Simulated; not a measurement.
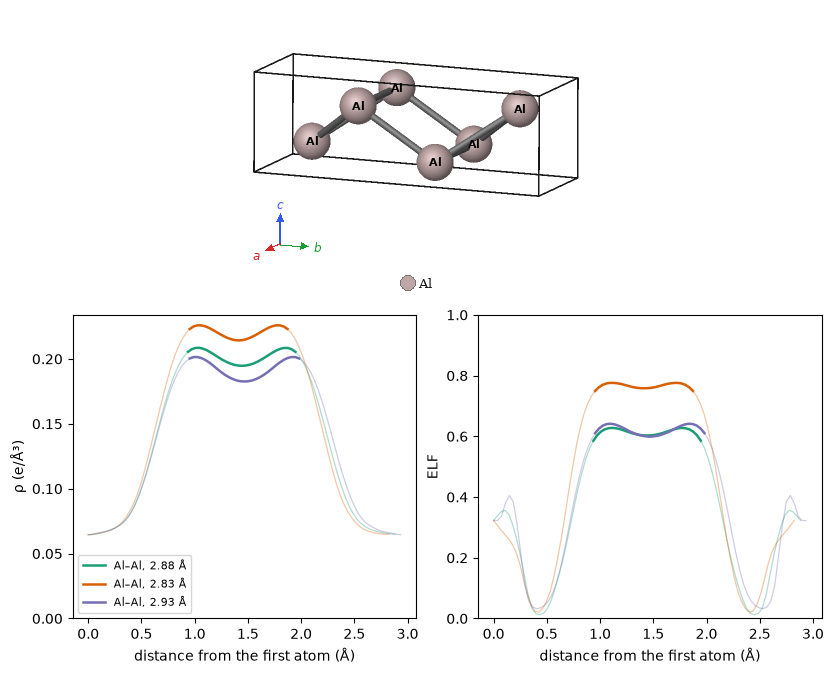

*Al. Valence charge density (pseudo) and electron localisation function along straight lines between neighbouring atoms. Thin, pale parts lie inside the atomic spheres. The structure is drawn too.*

Space group C2/c; set up as Al, beta-Sn type; a generated structure, not necessarily the stable one; changed on purpose from its base cell (volume × 1.04); computed pressure about −3 GPa in this cell.

Level of theory: DFT, revPBE, plane waves (420 eV) with PAW, scalar-relativistic.

In a PAW calculation such maps are meaningful between the atoms, not at the nuclei.

Compare the contacts.

Al–Al (2.88 Å): ρ is about 0.19 e/Å³ halfway; the ELF peaks at about 0.65 between the atoms.
Al–Al (2.83 Å): ρ is about 0.21 e/Å³ halfway; the ELF peaks at about 0.80 between the atoms.
Al–Al (2.93 Å): ρ is about 0.18 e/Å³ halfway; the ELF peaks at about 0.65 between the atoms.

Cost: the revPBE equation of state behind this (2 atoms in its input) needed 11 s of wall time on 2 threads of Arm Neoverse V1. The host was shared, so the time is rough. The program was a development build.
